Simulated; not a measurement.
# CoSi₃: what the fields show

Input file:

```
crystal:
  lattice:
    - [3.9795954792, 0.0, 0.0]
    - [0.0, 3.9795954792, 0.0]
    - [0.0, 0.0, 3.9795954792]
  atoms:
    - { symbol: Si, position: [0.0, 0.5, 0.5] }
    - { symbol: Si, position: [0.5, 0.0, 0.5] }
    - { symbol: Si, position: [0.5, 0.5, 0.0] }
    - { symbol: Co, position: [0.0, 0.0, 0.0], spin: 3.5 }
basis:
  ecutwfc: 420
kpoints:
  mp_grid: { grid: [12, 12, 12] }
hamiltonian:
  xc: pbesol
scf:
  occupations: { method: gaussian, width: 0.1 }
  lower_state_search: "off"
output:
  forces: true
  stress: true
  eigenvalues: true
  populations: true
  write_density: true
  write_potential: true
  elf: true
  volumetric_format: npy
magnetization:
  spin_polarized: true
```

Command:

```sh
dft run input.yaml --threads 1 --pin off --max-ram 2560MiB --backend cpu --events-out ev --progress --plain --runs-dir out
```

Below, planes, directions and counts refer to the conventional cell (a = 3.98 Å, b = 3.98 Å, c = 3.98 Å, α = 90.00°, β = 90.00°, γ = 90.00°).

Space group Pm-3m; started from the Cu3Au (L1_2) prototype, which need not be the ambient phase; computed pressure about −20 GPa in this cell; spin-polarised.

Theory: DFT PBEsol, scalar-relativistic, plane waves, PAW.

The density is the valence pseudo-density of a PAW calculation; it isn't the true density close to the nuclei.

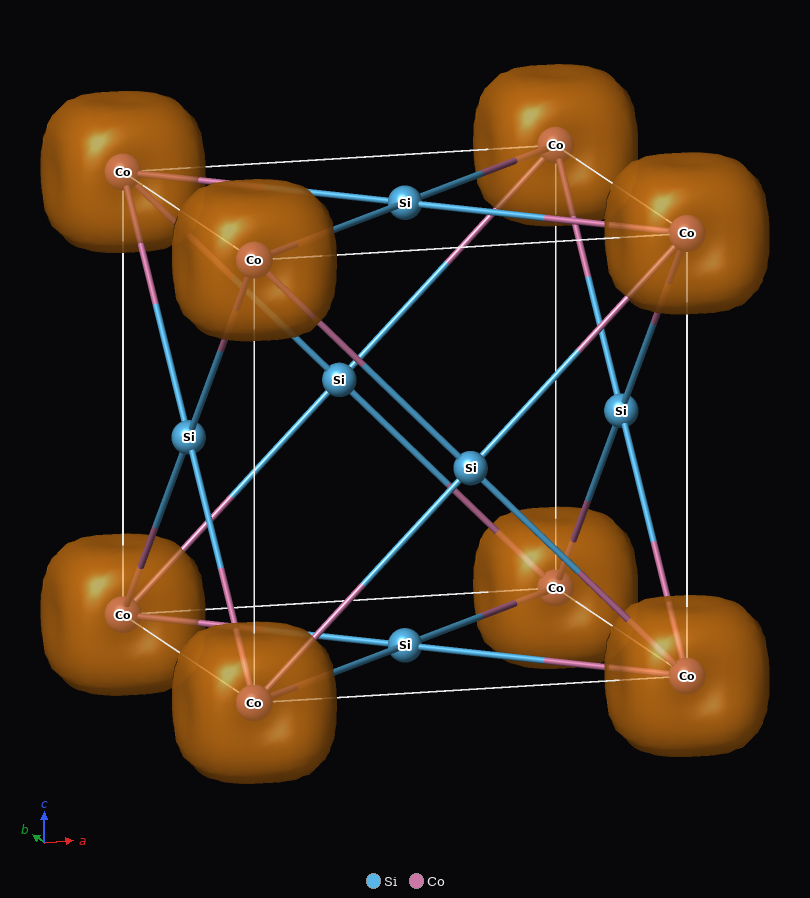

Figure 1. Isosurface of the spin density (up minus down) at +0.1 e/Å³ (orange), seen slightly off an axis. Sticks mark near contacts.

Describe the spin distribution.

Answer. The largest spin moments sit on Co: +1.0 μB in one cell of 4 atoms: parallel main moments, as they must be, since the calculation's own cell holds one magnetic site. The cell of the calculation (4 atoms) carries 0.9 μB of net spin moment.

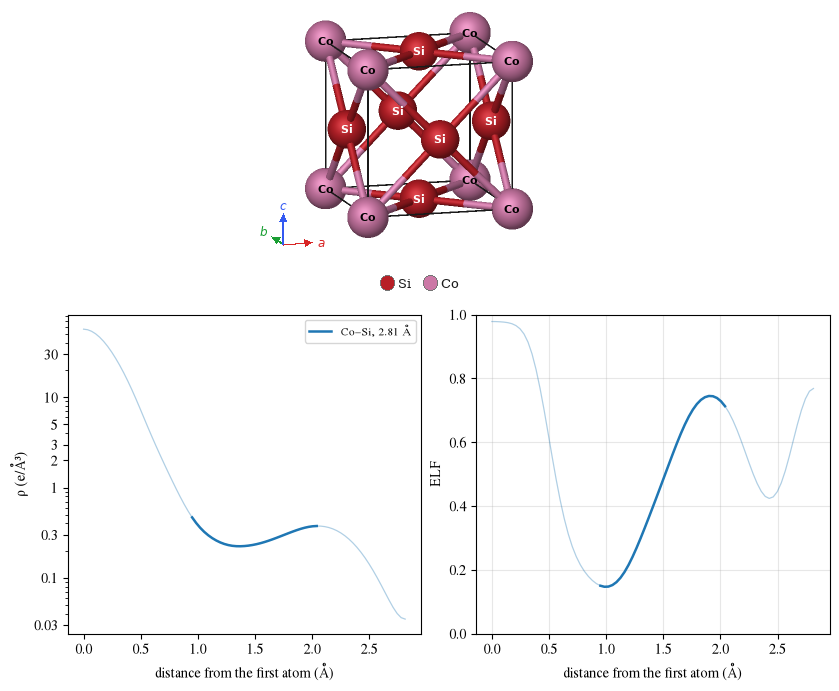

Figure 2. Valence electron density and ELF along straight lines between neighbouring atoms. Thin, pale parts lie inside the atomic spheres. The structure is drawn too.

What can be read from the curves?

Answer. Co–Si (2.81 Å): ρ at the midpoint is about 0.22 e/Å³; the ELF peaks at about 0.75 in the valence shell of Si, 0.9 Å from its nucleus, and is about 0.40 at the midpoint.

Metal or insulator at this level of theory?

Answer. It is metallic or semimetallic at this level of theory: no gap opens.

Time and hardware: the PBEsol single point behind this (4 atoms in its input) took 31 s on one thread of Arm Neoverse V1, with a peak memory of 0.42 GiB. The host was shared, so the time is rough. The program was a development build.
